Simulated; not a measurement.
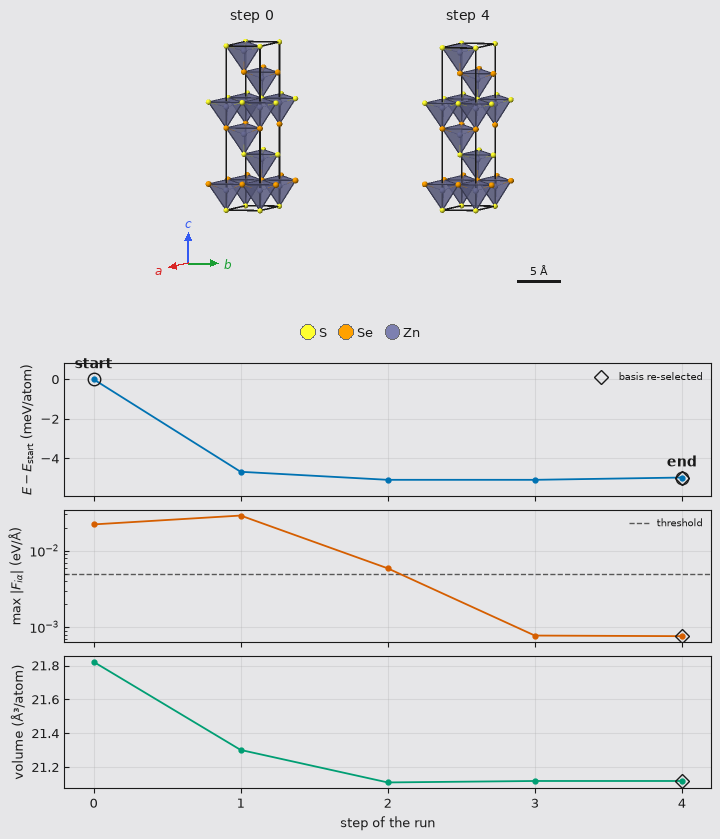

First and last geometry of a relaxation of a crystal of Zn2SeS (a generated structure, set up in R3m), with the history of the run. The picture is a polyhedral view of the conventional cell (3 times the calculation's cell), seen from a free direction. Lengths and directions refer to the drawn axes.

The calculation used an electronic-structure code, DFT, r2SCAN, plane waves, PAW.

Input
```yaml
crystal:
  lattice:
    - [1.9753177515, 1.1404502356, 6.4579059535]
    - [-1.9753177515, 1.1404502356, 6.4579059535]
    - [0.0, -2.2809004711, 6.4579059536]
  atoms:
    - { symbol: S, position: [-0.0003589868, -0.0003589868, -0.0003589868] }
    - { symbol: Se, position: [0.5005477848, 0.5005477848, 0.5005477848] }
    - { symbol: Zn, position: [0.6286388773, 0.6286388773, 0.6286388773] }
    - { symbol: Zn, position: [0.1211723247, 0.1211723247, 0.1211723247] }
kpoints:
  mp_grid: { grid: [8, 8, 8] }
hamiltonian:
  xc: r2scan
scf:
  occupations: { method: fermi_dirac, width: 0.02 }
relax:
  f_tol: 0.005
  cell: {}
```

Run as
```bash
dft run input.yaml --threads 2 --pin off --max-ram 2211MiB --backend cpu --events-out ev --progress --plain --runs-dir out
```

Did the run converge, and what did it change?

It converged. The energy falls by 5.0 meV per atom in 3 accepted moves (4 points after the start). The largest force component goes from 0.022 to 0.00076 eV/Å. The pressure goes from −2.19 to −0.01 GPa. The SCF was repeated once at an unchanged geometry on a basis and grid sized afresh for the cell, which shifted the energy by 0.1 meV per atom at most. The atoms keep their places relative to the cell (all moves are under 0.005 Å). The drawn cell changes as follows: a = b 3.951 → 3.908 Å (−1.1 %), c 19.374 → 19.162 Å (−1.1 %); the volume changes by −3.2 %. Among the contacts that change: Se2–Zn3 2.482 → 2.454 Å, Se2–Zn4 2.449 → 2.422 Å, S1–Zn3 2.395 → 2.369 Å, S1–Zn4 2.355 → 2.330 Å. The space group stays R3m (No. 160). The run took 32 s on 2 threads of Intel(R) Xeon(R) 6975P-C (Granite Rapids), on a shared host, peak memory 0.67 GiB.

```csv
step,"E − E(0), meV/atom","largest force component, eV/Å","pressure, GPa","volume, Å³/atom",note
0,0.00,0.0222,-2.19,21.822,
1,-4.67,0.0290,-0.60,21.302,
2,-5.08,0.0059,0.03,21.110,
3,-5.08,0.0008,0.00,21.118,
4,-4.96,0.0008,-0.01,21.118,"same geometry, new basis"
```
